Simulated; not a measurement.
# PtSe: 6 runs along one coordinate

System: PtSe (Fm-3m, 2 atoms in the cell).
Method: DFT PBEsol, scalar-relativistic, plane waves, PAW, spin-polarised.

The 6 runs differ only in the geometry, by an even scaling of the cell at fixed fractional positions. The structure was built on a prototype by a generator; it need not be a known phase.

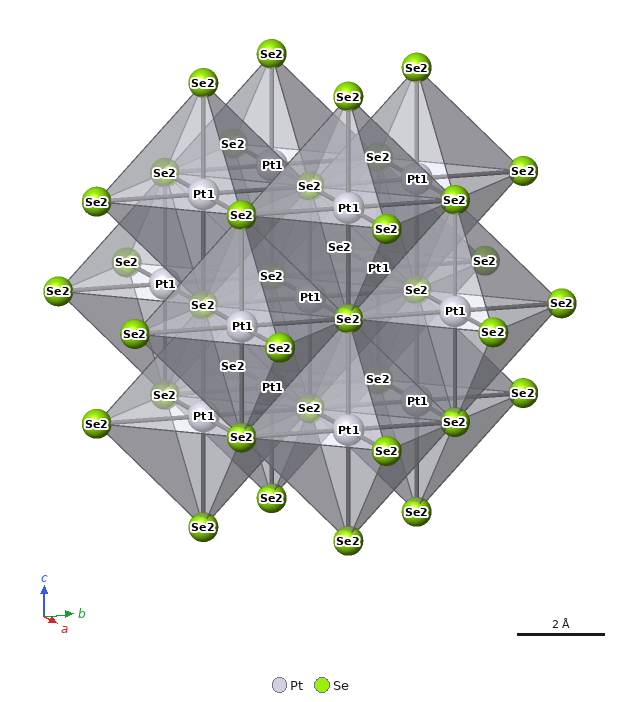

Figure 1. The structure of run 4 (polyhedral view of the cell 4 times as large as that of the calculation, set on its symmetry axes, seen slightly off an axis; polyhedra are completed across the faces of the cell; atoms are numbered from 1 in the order of the input).

## Input of run 4
```yaml
crystal:
  lattice:
    - [0.0, 2.6058892385, 2.6058892385]
    - [2.6058892385, 0.0, 2.6058892385]
    - [2.6058892385, 2.6058892385, 0.0]
  atoms:
    - { symbol: Pt, position: [0.5, 0.5, 0.5], spin: 0.05 }
    - { symbol: Se, position: [0.0, 0.0, 0.0] }
basis:
  ecutwfc: 420
  ecutrho_ratio: 4
kpoints:
  mp_grid: { grid: [10, 10, 10] }
hamiltonian:
  xc: pbesol
scf:
  occupations: { method: gaussian, width: 0.05 }
output:
  forces: true
  stress: true
  eigenvalues: true
  populations: true
magnetization:
  spin_polarized: true
```

Command:
```bash
dft run input.yaml --threads 4 --pin off --max-ram 4096MiB --backend cpu --events-out ev --progress --plain --runs-dir out
```

Lattice vectors (Å) and fractional positions of run 4:
```
   0.000000    2.605889    2.605889
   2.605889    0.000000    2.605889
   2.605889    2.605889    0.000000
Pt  0.500000  0.500000  0.500000
Se  0.000000  0.000000  0.000000
```

Run 5 differs from it as follows:
```diff
-    - [0.0, 2.6058892385, 2.6058892385]
-    - [2.6058892385, 0.0, 2.6058892385]
-    - [2.6058892385, 2.6058892385, 0.0]
+    - [0.0, 2.6231472861, 2.6231472861]
+    - [2.6231472861, 0.0, 2.6231472861]
+    - [2.6231472861, 2.6231472861, 0.0]
```

## Results, with one run withheld

| run | volume per atom (Å³) | free energy per atom, from the lowest run given (meV) | pressure (GPa) |
| --- | --- | --- | --- |
| 1 | 16.988 | 14.41 | 6.87 |
| 2 | 17.342 | 3.38 | 3.19 |
| 3 | 17.539 | 0.61 | 1.33 |
| 4 | 17.696 | 0.00 | −0.06 |
| 5 | 18.050 | ? | ? |
| 6 | 19.336 | 60.47 | −10.70 |

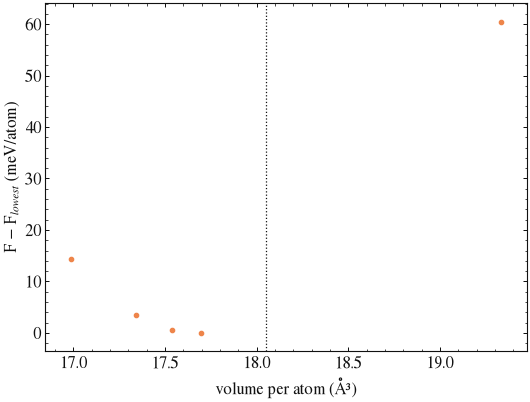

Figure 2. Free energy per atom of the runs given; the dotted line marks run 5.

Fit the runs given and predict run 5.

A cubic polynomial in V^(−2/3) (the Birch–Murnaghan form), fitted to the 5 runs given, misses them by under 0.01 meV per atom. With x = V^(−2/3) − 0.14696 Å⁻², it reads F = 0.096659 − 589.59 x + 8.6948e+05 x² + 4.0239e+06 x³ (meV per atom). At run 5 it gives 3.36 meV per atom, and the run itself gives 3.38. The slope of the fit gives a pressure −dF/dV of −2.92 GPa there, and the run prints −2.93 GPa. The fit has its minimum at 17.689 Å³ per atom, where V d²F/dV² gives 153 GPa: the bulk modulus at this level, since symmetry fixes the shape and the positions.

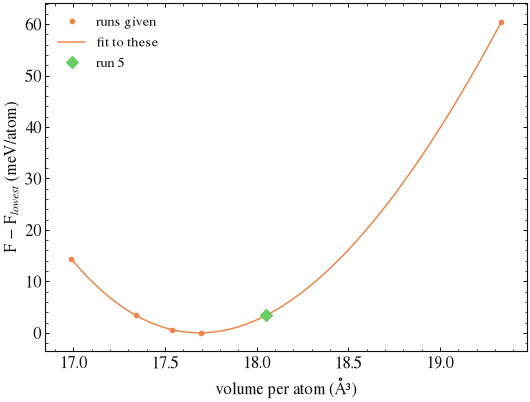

Figure 3. The fit and the withheld run.

## Output, shortened to warnings, some set-up lines, iterations and results (run 5)
```
WARN: the starting moments were not kept: the SCF closed with an absolute magnetisation of 7.8e-7 μB, where they sum to 0.05 μB in size (1 site). That is at most 0.1 of that sum. Measured as dr2_m measures the in/out step, that magnetisation stands 2.5e-13 eV from none, at or under the dr2_threshold of 1.0e-7 eV: it is no larger than a step whose dr2_m would equal this threshold. The system may …
Basis set: ecut = 420 eV, 725 PW (Γ), exchange–correlation on 50×50×50 points (8 copies of the dense FFT grid, shifted against one another)
Symmetry: 48 space group operations
k-points: 47 of 1000
Initial density: superposition of atomic densities (chi_scale 0.1, normalization cell)
[...]
SCF iter   1: F=—  HF=-17808.172840 eV  |F-HF|=—  |Δ(HF+E_count)|=         —  Δρ=2.51e-2 (↑2.51e-2 ↓2.35e-2)  dr2=5.79e-1  dr2_m=6.83e-4  M=0.004 μB ∫|m|=0.004 μB  β_m=0.30  …
SCF iter   2: F=—  HF=-17808.075206 eV  |F-HF|=—  |Δ(HF+E_count)|=   9.76e-2  Δρ=1.35e-2 (↑1.35e-2 ↓1.31e-2)  dr2=7.27e-2  dr2_m=3.64e-4  M=0.003 μB ∫|m|=0.003 μB  β_m=0.35  …
SCF iter   3: F=—  HF=-17808.083753 eV  |F-HF|=—  |Δ(HF+E_count)|=   8.55e-3  Δρ=8.21e-3 (↑8.21e-3 ↓8.19e-3)  dr2=2.87e-2  dr2_m=1.34e-4  M=0.002 μB ∫|m|=0.002 μB  β_m=0.67  …
SCF iter   4: F=—  HF=-17808.088311 eV  |F-HF|=—  |Δ(HF+E_count)|=   4.56e-3  Δρ=8.46e-4 (↑8.46e-4 ↓8.35e-4)  dr2=6.01e-4  dr2_m=2.57e-7  M=0.000 μB ∫|m|=0.000 μB  β_m=0.64  …
SCF iter   5: F=—  HF=-17808.088337 eV  |F-HF|=—  |Δ(HF+E_count)|=   2.60e-5  Δρ=3.29e-4 (↑3.21e-4 ↓3.29e-4)  dr2=7.44e-5  dr2_m=9.85e-8  M=-0.000 μB ∫|m|=0.000 μB  β_m=0.82  …
SCF iter   6: F=—  HF=-17808.088397 eV  |F-HF|=—  |Δ(HF+E_count)|=   5.97e-5  Δρ=5.85e-5 (↑5.79e-5 ↓5.85e-5)  dr2=4.46e-6  dr2_m=5.69e-10  M=-0.000 μB ∫|m|=0.000 μB  β_m=0.91 …
SCF iter   7: F=—  HF=-17808.088400 eV  |F-HF|=—  |Δ(HF+E_count)|=   3.13e-6  Δρ=2.01e-5 (↑2.01e-5 ↓2.01e-5)  dr2=6.97e-7  dr2_m=1.64e-11  M=-0.000 μB ∫|m|=0.000 μB  β_m=0.96 …
SCF iter   8: F=-17808.088400 eV  HF=-17808.088400 eV  |F-HF|=1.38e-8  |Δ(HF+E_count)|=   2.30e-7  Δρ=4.03e-6 (↑3.88e-6 ↓4.03e-6)  dr2=2.11e-8  dr2_m=3.75e-12  M=0.000 μB …
SCF 1 converged in 8 iterations: F = -17808.088400 eV  dr2 = 2.11e-8
WARN: the starting moments were not kept: the SCF closed with an absolute magnetisation of 7.8e-7 μB, where they sum to 0.05 μB in size (1 site). That is at most 0.1 of that sum. Measured as dr2_m measures the in/out step, that magnetisation stands 2.5e-13 eV from none, at or under the …
SCF converged after 8 iterations
Magnetization: 0.0000 μB (17.0000 up, 17.0000 down)
Absolute magnetization: 0.0000 μB (∫|ρ↑−ρ↓|, with the PAW one-centre terms)
Spin contamination: 0.0000 ħ² per cell (⟨S²⟩ above its minimum at these occupations)
Per-site moments (μB) at R_I (Å): [(6.355766265095239e-7, 1.08204825551625), (1.9473255003480168e-8, 1.08204825551625)]
Free energy (F): -17808.088400 eV
Harris-Foulkes:  -17808.088400 eV  (|F-HF|=1.38e-8)
Internal energy: -17808.086956 eV  (E = F + TS)
E sigma→0 (E₀):  -17808.087678 eV
Entropy (-TS):   -0.001444 eV (-0.722 meV/atom)
Fermi energy:    15.928850 eV
--- Per-component energies (eV) ---
  E_band       = -531.999077
  E_kinetic    = 757.643469
  E_local      = -3815.097206  (includes V_loc(G=0)·N_el)
  E_nonlocal   = -385.270002
  E_hartree    = 1694.584265
  E_xc         = -363.209351
  E_vxc        = -399.978657  (∫ρ·V_xc dr)
  E_paw        = -11187.203460  (= ΣΔE_a)
  E_vpaw       = -78.456316  (= ΣTr[D̂ρ^β])
[...]
```

Warnings of the run: starting moments were lost or changed. Spin–orbit coupling is left out, which matters for Pt.

Time and hardware: 6 timed runs behind this (PBEsol single point; inputs of 2 atoms) took 2.9 to 3.4 s of wall time each (median 3.2 s), on 4 threads (processor not recorded). The program was a development build.
